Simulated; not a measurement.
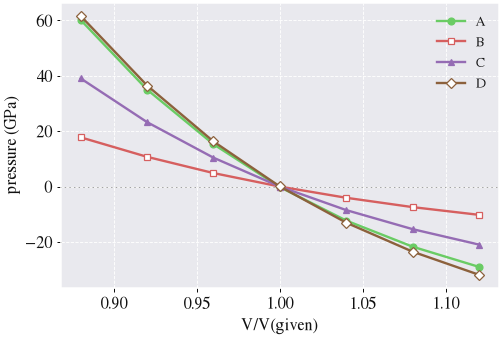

Plotted: pressure against V/V(given), with one curve for each element, for Cr, Ir, Re and Ti (all in space group P6_3/mmc (No. 194)). The labels are replaced by letters.

How it was computed, with an electronic-structure code: plane-wave DFT, scalar-relativistic PAW made under PBE with cores redone for the functional, no dispersion; the given relaxed cell is scaled uniformly, energy at zero smearing counts from the unscaled cell, pressure at the given Fermi-Dirac smearing is positive in compression. Level: PBE, no spin polarisation.

- wave cutoff: 420 eV
- smearing width: 0.1 eV

Which letter stands for which compound?

Answer. A: Ir; B: Ti; C: Cr; D: Re.

Keep in mind: held non-magnetic: a magnetic state may lie lower (Cr).

Time and hardware: 28 timed runs behind this (PBE equation of state; inputs of 2 atoms) took 3.7 to 31 s of wall time each (median 12 s), on one thread (processor not recorded). The program was a development build.
